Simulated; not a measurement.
## Run report: Ir, geometry relaxation

The run: geometry relaxation of Ir (1 atom in the cell). Method and program: DFT, PBE, PAW with the program's default frozen-core files, scalar-relativistic, no spin polarisation.

The structure was built on a prototype by a generator; it need not be a known phase. Its volume is 0.80 times that of the source entry. It belongs to a series of runs on one base structure; here: bcc relaxed under pressure, PAW files. Figures and captions count atoms from 1; the log counts them from 0 in places.

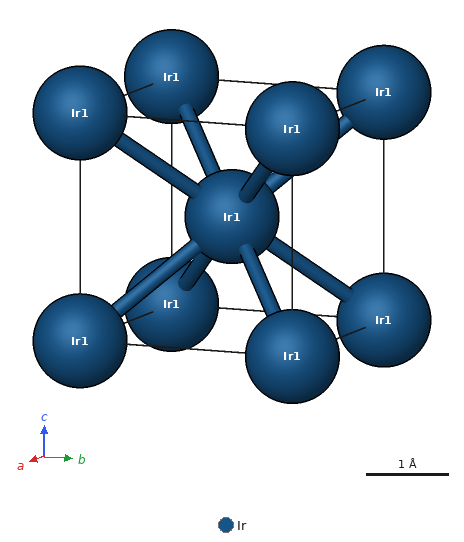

Fig. 1: The starting structure (ball-and-stick view of the cell 2 times as large as that of the calculation, set on its symmetry axes, seen slightly off an axis; atoms are numbered from 1 in the order of the input). An atom can appear more than once, as a periodic image. Near neighbours in the periodic cell (some may lie outside the picture): Ir has 8 Ir at 2.47 Å.

### The input
```yaml
crystal:
  lattice:
    - [-1.424941679, 1.424941679, 1.424941679]
    - [1.424941679, -1.424941679, 1.424941679]
    - [1.424941679, 1.424941679, -1.424941679]
  atoms:
    - { symbol: Ir, position: [0.0, 0.0, 0.0] }
kpoints:
  mp_grid: { grid: [19, 19, 19] }
scf:
  occupations: { method: fermi_dirac, width: 0.08 }
hamiltonian:
  xc: pbe
  pseudopotentials: { kind: paw }
output:
  forces: true
  stress: true
  eigenvalues: true
  write_density: true
  write_potential: true
  elf: true
  volumetric_format: npy
relax:
  f_tol: 0.005
  max_steps: 40
  cell: { p_target: 140.0, stress_tol: 0.07 }
```

Machine: 1 thread of Arm Neoverse V2, 112 GiB of memory available, shared host.

Launch command:
```bash
dft run input.yaml --threads 1 --pin off --max-ram 3584MiB --backend cpu --events-out ev --progress --plain --runs-dir out
```

### Log
```
Engine: dft, aarch64-unknown-linux-gnu
Pseudopotentials: kind: paw
Pseudopotential: Ir, paw, valence charge 17, recommended cutoff 420 eV (normal), Ir.paw
Functional definition: PBE
  parameter kappa = 0.804
  parameter beta = 0.06672455060314922
  exchange = pbe_x(kappa = kappa, mu = beta*pi^2/3)
  correlation = pbe_c(beta = beta)
Crystal: 1 atoms, lattice volume = 11.573 Å³
Basis set: ecut = 420 eV, 225 PW (Γ), exchange–correlation on 36×36×36 points (8 copies of the dense FFT grid, shifted against one another)
Bands: 13, of which v1, the nominal top of the filled ones, is band 9 counted from 1 (8 counted from 0)
Symmetry: 48 space group operations
Space group: Im-3m (ITA 229), of the structure as read, at distance tolerance 2.3e-5 Å
k-points: 220 of 6859
Non-local potential: Ir, projectors of the file, l = 0: 3, l = 1: 2, l = 2: 2, l = 3: 1
PAW form: soft (Blöchl's): semilocal exchange-correlation on the pseudo side does not see the compensation charge
PAW one-centre angular grid: Ir, 590 points (default); XC on 64 Gauss nodes
Initial density: superposition of atomic densities (neutral atoms: chi_scale 0, normalization atom), corrected by the library's trained network
Initial wavefunctions: pseudopotential atomic-orbital guess
Functional: x = pbe(κ = 0.804, μ = 0.2195149727645171), c = pbe(β = 0.06672455060314922)
SCF iter   1: F=—  HF=-11933.399070 eV  |F-HF|=—  |Δ(HF+E_count)|=         —  Δρ=5.75e-3  dr2=6.85e-4  ethr=1.77e-3  ⟨swp⟩=5.3  Hψ=14830  notcnv=0
preconditioner: auto → none  [metal: Δε(μ)=0.003 eV  Ē_g=16.620 eV  σ=0.080 eV  W_gap=0.01  n_scr=0 (ndim 8)  ℏωp=32.7 eV  f_vac=0.000  D(μ)=1.80/eV (n_scr^D=18)]
SCF iter   2: F=—  HF=-11933.397456 eV  |F-HF|=—  |Δ(HF+E_count)|=   1.61e-3  Δρ=2.96e-3  dr2=1.79e-4  ethr=4.03e-6  ⟨swp⟩=1.8  Hψ=5151  notcnv=0
SCF iter   3: F=—  HF=-11933.397064 eV  |F-HF|=—  |Δ(HF+E_count)|=   3.93e-4  Δρ=4.49e-4  dr2=1.89e-5  ethr=1.05e-6  ⟨swp⟩=2.0  Hψ=3796  notcnv=0
SCF iter   4: F=—  HF=-11933.397054 eV  |F-HF|=—  |Δ(HF+E_count)|=   9.82e-6  Δρ=7.17e-5  dr2=4.34e-7  ethr=1.11e-7  ⟨swp⟩=2.2  Hψ=4048  notcnv=0
iter 5 did not close the SCF: its close was put off for the readings that it lacked (scf_convergence_deferred on its scf_iter line)
SCF iter   5: F=-11933.397053 eV  HF=-11933.397053 eV  |F-HF|=2.78e-8  |Δ(HF+E_count)|=   2.86e-7  Δρ=1.36e-5  dr2=7.42e-9  ethr=2.55e-9  ⟨swp⟩=2.2  Hψ=3959  notcnv=0
SCF iter   6: F=-11933.397053 eV  HF=-11933.397053 eV  |F-HF|=4.18e-11  |Δ(HF+E_count)|=   2.60e-8  Δρ=6.21e-7  dr2=3.29e-11  ethr=4.36e-11  ⟨swp⟩=4.8  Hψ=13922  notcnv=0
SCF 1 converged in 6 iterations: F = -11933.397053 eV  dr2 = 3.29e-11
  greatest PAW one-centre occupation: 1.001 electrons in one spin orbital (limit 2), on the Ir atom at site 0 (counted from 0), in its partial waves of l = 1
relax step   1: F+E_penalty+E_count = -11933.39705344 eV  Δ(F+E_penalty+E_count) = +0.000e0 eV  max|allowed force component| = 0.000e0 eV/Å  Δτ_max = 0.0000 Å  P = +154.268 GPa  Ω = 11.573 Å³  (6 SCF iters, dr2 threshold 1.00e-7 eV, accepted)
Crystal: 1 atoms, lattice volume = 12.106 Å³
Initial density: handed on by an earlier stage of this run
Initial wavefunctions: those handed on with the density
iter 1 solved again at ethr=1.49e-6 eV; its pass at ethr=3.10e-3 eV (dr2=2.54e-4 eV) is discarded
SCF iter   1: F=—  HF=-11933.841367 eV  |F-HF|=—  |Δ(HF+E_count)|=         —  Δρ=1.66e-3  dr2=1.65e-4  ethr=1.49e-6  ⟨swp⟩=2.2  Hψ=20518  notcnv=0
preconditioner: auto → none  [metal: Δε(μ)=0.006 eV  Ē_g=16.001 eV  σ=0.080 eV  W_gap=0.02  n_scr=0 (ndim 8)  ℏωp=32.0 eV  f_vac=0.000  D(μ)=1.93/eV (n_scr^D=42)]
SCF iter   2: F=—  HF=-11933.841449 eV  |F-HF|=—  |Δ(HF+E_count)|=   8.16e-5  Δρ=5.23e-4  dr2=5.43e-6  ethr=9.71e-7  ⟨swp⟩=2.5  Hψ=4371  notcnv=0
SCF iter   3: F=—  HF=-11933.841487 eV  |F-HF|=—  |Δ(HF+E_count)|=   3.81e-5  Δρ=1.76e-4  dr2=1.12e-6  ethr=3.20e-8  ⟨swp⟩=2.2  Hψ=4057  notcnv=0
SCF iter   4: F=-11933.841491 eV  HF=-11933.841491 eV  |F-HF|=1.82e-10  |Δ(HF+E_count)|=   3.57e-6  Δρ=9.17e-6  dr2=2.02e-9  ethr=5.88e-10  ⟨swp⟩=5.4  Hψ=15815  notcnv=0
SCF 2 converged in 4 iterations: F = -11933.841491 eV  dr2 = 2.02e-9
  greatest PAW one-centre occupation: 1.000 electrons in one spin orbital (limit 2), on the Ir atom at site 0 (counted from 0), in its partial waves of l = 0
relax step   2: F+E_penalty+E_count = -11933.84149063 eV  Δ(F+E_penalty+E_count) = -4.444e-1 eV  max|allowed force component| = 0.000e0 eV/Å  Δτ_max = 0.0000 Å  P = +114.768 GPa  Ω = 12.106 Å³  energy of the carried Pulay correction = -4.448e-4 eV  (4 SCF iters, dr2 threshold 1.00e-7 eV, rejected (line search))
Crystal: 1 atoms, lattice volume = 11.760 Å³
iter 1 solved again at ethr=2.07e-7 eV; its pass at ethr=3.10e-3 eV (dr2=3.52e-5 eV) is discarded
SCF iter   1: F=—  HF=-11933.568053 eV  |F-HF|=—  |Δ(HF+E_count)|=         —  Δρ=1.02e-3  dr2=5.52e-5  ethr=2.07e-7  ⟨swp⟩=2.3  Hψ=20574  notcnv=0
preconditioner: auto → none  [metal: Δε(μ)=0.007 eV  Ē_g=16.400 eV  σ=0.080 eV  W_gap=0.02  n_scr=0 (ndim 8)  ℏωp=32.5 eV  f_vac=0.000  D(μ)=1.85/eV (n_scr^D=18)]
SCF iter   2: F=—  HF=-11933.568087 eV  |F-HF|=—  |Δ(HF+E_count)|=   3.36e-5  Δρ=3.44e-4  dr2=2.34e-6  ethr=2.07e-7  ⟨swp⟩=2.1  Hψ=4294  notcnv=0
SCF iter   3: F=—  HF=-11933.568105 eV  |F-HF|=—  |Δ(HF+E_count)|=   1.83e-5  Δρ=1.02e-4  dr2=3.89e-7  ethr=1.38e-8  ⟨swp⟩=2.3  Hψ=4033  notcnv=0
SCF iter   4: F=—  HF=-11933.568104 eV  |F-HF|=—  |Δ(HF+E_count)|=   6.01e-7  Δρ=5.80e-6  dr2=8.63e-10  ethr=2.29e-9  ⟨swp⟩=2.4  Hψ=4607  notcnv=0
SCF iter   5: F=—  HF=-11933.568104 eV  |F-HF|=—  |Δ(HF+E_count)|=  1.42e-10  Δρ=5.91e-7  dr2=3.02e-11  ethr=5.07e-12  ⟨swp⟩=2.3  Hψ=4804  notcnv=0
SCF iter   6: F=-11933.568104 eV  HF=-11933.568104 eV  |F-HF|=1.82e-12  |Δ(HF+E_count)|=  1.09e-11  Δρ=3.13e-8  dr2=1.76e-14  ethr=1.00e-12  ⟨swp⟩=5.0  Hψ=10473  notcnv=0
SCF 3 converged in 6 iterations: F = -11933.568104 eV  dr2 = 1.76e-14
  greatest PAW one-centre occupation: 1.000 electrons in one spin orbital (limit 2), on the Ir atom at site 0 (counted from 0), in its partial waves of l = 1
relax step   3: F+E_penalty+E_count = -11933.56810441 eV  Δ(F+E_penalty+E_count) = -1.711e-1 eV  max|allowed force component| = 0.000e0 eV/Å  Δτ_max = 0.0000 Å  P = +139.412 GPa  Ω = 11.760 Å³  energy of the carried Pulay correction = -1.584e-4 eV  (6 SCF iters, accepted)
Crystal: 1 atoms, lattice volume = 11.752 Å³
iter 1 solved again at ethr=4.87e-10 eV; its pass at ethr=3.10e-3 eV (dr2=8.28e-8 eV) is discarded
SCF iter   1: F=—  HF=-11933.561422 eV  |F-HF|=—  |Δ(HF+E_count)|=         —  Δρ=2.46e-5  dr2=3.55e-8  ethr=4.87e-10  ⟨swp⟩=2.1  Hψ=18147  notcnv=0
preconditioner: auto → none  [metal: Δε(μ)=0.008 eV  Ē_g=16.408 eV  σ=0.080 eV  W_gap=0.02  n_scr=0 (ndim 8)  ℏωp=32.5 eV  f_vac=0.000  D(μ)=1.85/eV (n_scr^D=18)]
SCF iter   2: F=-11933.561421 eV  HF=-11933.561421 eV  |F-HF|=9.43e-9  |Δ(HF+E_count)|=   9.42e-7  Δρ=7.74e-6  dr2=1.17e-9  ethr=2.09e-10  ⟨swp⟩=6.8  Hψ=13057  notcnv=0
SCF 4 converged in 2 iterations: F = -11933.561421 eV  dr2 = 1.17e-9
relax step   4: F+E_penalty+E_count = -11933.56142116 eV  Δ(F+E_penalty+E_count) = +6.683e-3 eV  max|allowed force component| = 0.000e0 eV/Å  Δτ_max = 0.0000 Å  P = +140.000 GPa  Ω = 11.752 Å³  energy of the carried Pulay correction = -1.519e-4 eV  (2 SCF iters, dr2 threshold 1.00e-7 eV, accepted)
Initial wavefunctions: pseudopotential atomic-orbital guess (no wavefunctions were taken with the density)
iter 1 solved again at ethr=1.83e-8 eV; its pass at ethr=3.10e-3 eV (dr2=3.12e-6 eV) is discarded
SCF iter   1: F=—  HF=-11933.561561 eV  |F-HF|=—  |Δ(HF+E_count)|=         —  Δρ=6.18e-5  dr2=7.09e-8  ethr=1.83e-8  ⟨swp⟩=3.0  Hψ=22086  notcnv=0
SCF iter   2: F=—  HF=-11933.561560 eV  |F-HF|=—  |Δ(HF+E_count)|=   1.37e-6  Δρ=2.91e-5  dr2=1.40e-8  ethr=4.17e-10  ⟨swp⟩=2.6  Hψ=4691  notcnv=0
SCF iter   3: F=—  HF=-11933.561560 eV  |F-HF|=—  |Δ(HF+E_count)|=   6.96e-9  Δρ=3.12e-6  dr2=5.28e-10  ethr=8.24e-11  ⟨swp⟩=2.9  Hψ=3932  notcnv=0
SCF iter   4: F=-11933.561560 eV  HF=-11933.561560 eV  |F-HF|=9.09e-12  |Δ(HF+E_count)|=  9.09e-12  Δρ=7.78e-7  dr2=1.71e-11  ethr=1.00e-12  ⟨swp⟩=3.9  Hψ=13426  notcnv=0
SCF 5 converged in 4 iterations: F = -11933.561560 eV  dr2 = 1.71e-11
relax step   5: F+E_penalty+E_count = -11933.56155972 eV  Δ(F+E_penalty+E_count) = -1.386e-4 eV  max|allowed force component| = 0.000e0 eV/Å  Δτ_max = 0.0000 Å  P = +139.983 GPa  Ω = 11.752 Å³  stress off target by 1.68e-2 GPa  SCF on the basis re-selected at this cell (its energy is not comparable with the rows above)  (4 SCF iters)
```

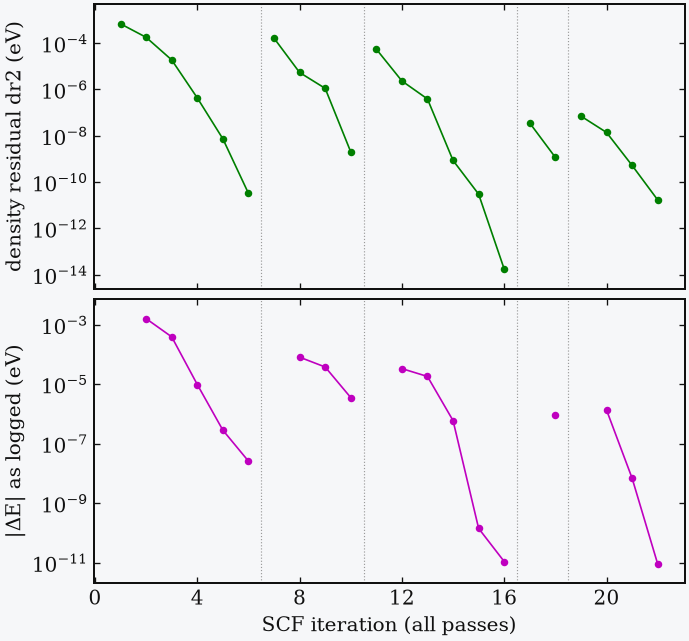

Fig. 2: Convergence of the self-consistent field: density residual dr2 and size of the energy change against the SCF iteration. The dotted lines part the SCF passes of the relaxation: geometry steps, rejected trials and re-solves on a re-selected basis. The 5 passes take 2 to 6 iterations each, 22 in all.

```
basis re-selected at this cell: Δ(F+E_penalty+E_count) = -1.386e-4 eV, ΔP = -0.016 GPa vs the last step (what re-selecting the basis moved, of the pressure what is left beyond the Pulay correction that the steps carried, after the strain that the cell walked since its last selection, with what the two solves' SCF thresholds leave and, on support functions, any second-order correction that the steps lacked; it is no measure of the basis error at this ecutwfc). This SCF's stress stands 1.68e-2 GPa from its target on what of the cell is left free (relax.cell.stress_tol is 7.00e-2 GPa) and its largest allowed force component is 0.00e0 eV/Å (relax.f_tol is 5.00e-3 eV/Å): within both
SCF converged after 4 iterations
Free energy (F): -11933.561560 eV
Harris-Foulkes:  -11933.561560 eV  (|F-HF|=9.09e-12)
Internal energy: -11933.524502 eV  (E = F + TS)
E sigma→0 (E₀):  -11933.543031 eV
Entropy (-TS):   -0.037058 eV (-37.058 meV/atom)
Fermi energy:    32.061921 eV
--- Per-component energies (eV) ---
  E_band       = 16.180876
  E_kinetic    = 636.611703
  E_local      = -853.154420  (includes V_loc(G=0)·N_el)
  E_nonlocal   = 75.042693
  E_hartree    = 348.707158
  E_xc         = -271.924875
  E_vxc        = -305.432949  (∫ρ·V_xc dr)
  E_paw        = -9225.318555  (= ΣΔE_a)
  E_vpaw       = -234.300470  (= ΣTr[D̂ρ^β])
  E_aug_tail   = 0.000063  (compensation charges beyond the density's cutoff)
  E_ewald      = -2643.488269
  E_smearing   = -0.037058  (= −TS)
  E_closure    = 0.000000  (closes the sum)
  Σ components = -11933.561560   (vs F -11933.561560, Δ=0.00e0)
--- Forces (eV/Å), atoms counted from 1 ---
  atom   1  Ir    -0.00000000    -0.00000000     0.00000000
  max |Σ_I F_I| component: 1.21e-31 eV/Å
--- Stress (GPa, compression-positive) ---
      139.983206       0.000000      -0.000000
       -0.000000     139.983206      -0.000000
       -0.000000      -0.000000     139.983206
  P = ⅓ Tr σ = 139.9832 GPa (1399.832 kbar)
--- Band table (eV; the first three rows and the last of 220) ---
  k-point 0: bands = ["-60.9037", "-17.1447", "-17.1447", "-17.1447", "19.2351", "27.1475", "27.1475", "27.1475", "31.2031", "31.2031", "47.9341", "47.9341", "47.9341"]
  k-point 1: bands = ["-60.8991", "-17.1893", "-17.1588", "-17.1448", "19.3983", "27.0624", "27.1402", "27.2988", "31.0708", "31.2064", "48.0573", "48.1925", "48.2732"]
  k-point 2: bands = ["-60.8858", "-17.3173", "-17.1996", "-17.1453", "19.8682", "26.8237", "27.1032", "27.7479", "30.7654", "31.2212", "48.3683", "48.9493", "49.1552"]
  k-point 219: bands = ["-60.6063", "-18.2270", "-18.2194", "-18.2194", "22.3931", "22.4219", "34.0294", "34.0294", "34.2023", "40.5255", "41.1595", "41.1595", "51.0040"]
--- Relaxed structure (4 steps of the walk, 3 accepted, 1 SCFs on fresh bases) ---
  F+E_penalty+E_count = -11933.56155972 eV   max|allowed force component| = 0.000e0 eV/Å   (the final SCF, on the basis selected at the relaxed cell)
  cell:  # Å, volume = 11.7524 Å³
    - [-1.432261042753038, 1.432261042753038, 1.432261042753038]
    - [1.432261042753038, -1.432261042753038, 1.432261042753038]
    - [1.432261042753038, 1.432261042753038, -1.432261042753038]
  atoms:
    - { symbol: Ir, position: [0.0, 0.0, 0.0] }
```

### File rho_z.tsv
```
# z_ang	rho[e/angstrom^3]
# format = dft-planar-average/11
# lattice	-1.432261043	1.432261043	1.432261043
# lattice	1.432261043	-1.432261043	1.432261043
# lattice	1.432261043	1.432261043	-1.432261043
# sites	1
# site	77	0.000000000	0.000000000	0.000000000
0.000000	2.470684e0
0.137819	2.410912e0
0.275639	2.230540e0
0.413458	1.938487e0
0.551278	1.573843e0
0.689097	1.203797e0
0.826916	8.949328e-1
0.964736	6.850024e-1
1.102555	5.746509e-1
1.240374	5.422230e-1
1.378194	5.746509e-1
1.516013	6.850024e-1
1.653833	8.949328e-1
1.791652	1.203797e0
1.929471	1.573843e0
2.067291	1.938487e0
2.205110	2.230540e0
2.342930	2.410912e0
```

### File v_z.tsv
```
# z_ang	v_es[eV]	v_tot[eV]
# format = dft-planar-average/11
# xc	pbe
# density_cutoff_ev	1680
# datasets	Ir=:simpson_from_first_knot:soft
# lattice	-1.432261043	1.432261043	1.432261043
# lattice	1.432261043	-1.432261043	1.432261043
# lattice	1.432261043	1.432261043	-1.432261043
# sites	1
# site	77	0.000000000	0.000000000	0.000000000
0.000000	4.184022e0	-1.424686e1
0.137819	4.759257e0	-1.353811e1
0.275639	6.427075e0	-1.145714e1
0.413458	9.031803e0	-8.161703e0
0.551278	1.235632e1	-3.922953e0
0.689097	1.611687e1	8.660690e-1
0.826916	1.992032e1	5.652419e0
0.964736	2.324030e1	9.769604e0
1.102555	2.552826e1	1.258928e1
1.240374	2.635362e1	1.360674e1
1.378194	2.552826e1	1.258928e1
1.516013	2.324030e1	9.769604e0
1.653833	1.992032e1	5.652419e0
1.791652	1.611687e1	8.660690e-1
1.929471	1.235632e1	-3.922953e0
2.067291	9.031803e0	-8.161703e0
2.205110	6.427075e0	-1.145714e1
2.342930	4.759257e0	-1.353811e1
```

### Trajectory as extended XYZ (Å, eV, eV/Å), 5 frames, from step=1 to step=5
```
1
Lattice="-1.4249 1.4249 1.4249 1.4249 -1.4249 1.4249 1.4249 1.4249 -1.4249" Properties=species:S:1:pos:R:3:forces:R:3 step=1 energy=-11933.39705 pressure_GPa=154.27
Ir    0.0000    0.0000    0.0000    0.0000   0.0000   0.0000
1
Lattice="-1.4465 1.4465 1.4465 1.4465 -1.4465 1.4465 1.4465 1.4465 -1.4465" Properties=species:S:1:pos:R:3:forces:R:3 step=2 energy=-11933.84149 pressure_GPa=114.77 accepted=F
Ir    0.0000    0.0000    0.0000    0.0000   0.0000   0.0000
1
Lattice="-1.4326 1.4326 1.4326 1.4326 -1.4326 1.4326 1.4326 1.4326 -1.4326" Properties=species:S:1:pos:R:3:forces:R:3 step=3 energy=-11933.56810 pressure_GPa=139.41
Ir    0.0000    0.0000    0.0000    0.0000   0.0000   0.0000
1
Lattice="-1.4323 1.4323 1.4323 1.4323 -1.4323 1.4323 1.4323 1.4323 -1.4323" Properties=species:S:1:pos:R:3:forces:R:3 step=4 energy=-11933.56142 pressure_GPa=140.00
Ir    0.0000    0.0000    0.0000    0.0000   0.0000   0.0000
1
Lattice="-1.4323 1.4323 1.4323 1.4323 -1.4323 1.4323 1.4323 1.4323 -1.4323" Properties=species:S:1:pos:R:3:forces:R:3 step=5 energy=-11933.56156 pressure_GPa=139.98
Ir    0.0000    0.0000    0.0000    0.0000   0.0000   0.0000
```

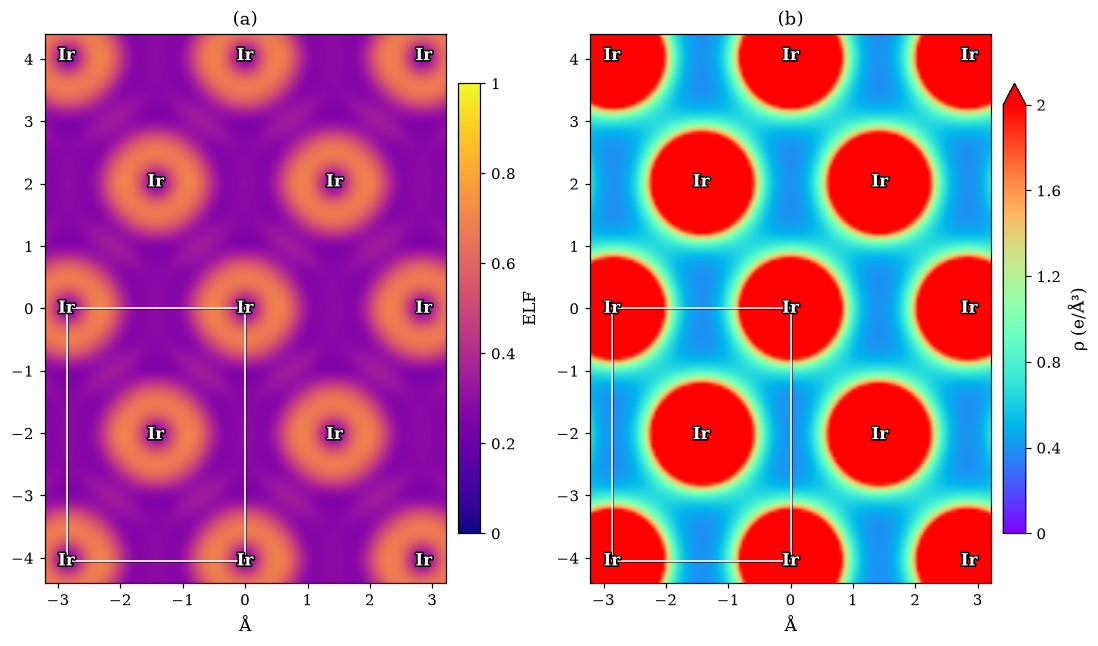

Fig. 3: (a) ELF; (b) valence electron density on the (11̄0) plane of the conventional cell. The section cuts through Ir sites. Ir–Ir (2.48 Å): ρ at the midpoint is about 0.66 e/Å³; the ELF is about 0.35 at the midpoint (metallic bonding. Away from the nuclei the density in this plane falls to 0.38 e/Å³ at its lowest. The strong features right at Ir lie inside the PAW spheres (semicore, d or f shells) and say nothing about bonding. The fields are those of the smooth PAW valence density.

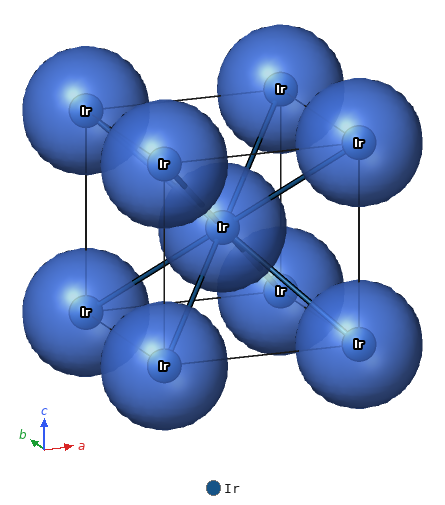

Fig. 4: Isosurface of the valence charge density (pseudo) at 1.5 e/Å³ (blue), seen slightly off an axis. Sticks mark near contacts. The outline is the cell set on symmetry axes. At this value the density breaks into separate islands; it holds about 65 % of the electrons treated as valence (semicore included). It is pinched off along the Ir–Ir (2.48 Å) contacts. On the grid the lowest density along these lines, outside the cores, is 0.67 e/Å³ (Ir–Ir, 2.48 Å).

### Key numbers

| quantity | value |
| --- | --- |
| outcome | converged |
| space group (tolerance 0.01 Å) | Im-3m (229) |
| electrons treated | 17 |
| free energy | −11933.5616 eV |
| Fermi energy | 32.062 eV |
| pressure | 139.98 GPa |
| final volume | 11.75 Å³ |
| largest force (length of the vector) at the end | under 0.001 eV/Å |
| final cell | a = 2.481 Å, b = 2.481 Å, c = 2.481 Å, α = 109.47°, β = 109.47°, γ = 109.47° |
| wall time | 9.9 s |
| peak memory | 0.3 GiB |

### Remarks

Spin–orbit coupling is left out, which matters for Ir. The cell was relaxed to the target pressure of the input; what is minimised is then the enthalpy E + pV.
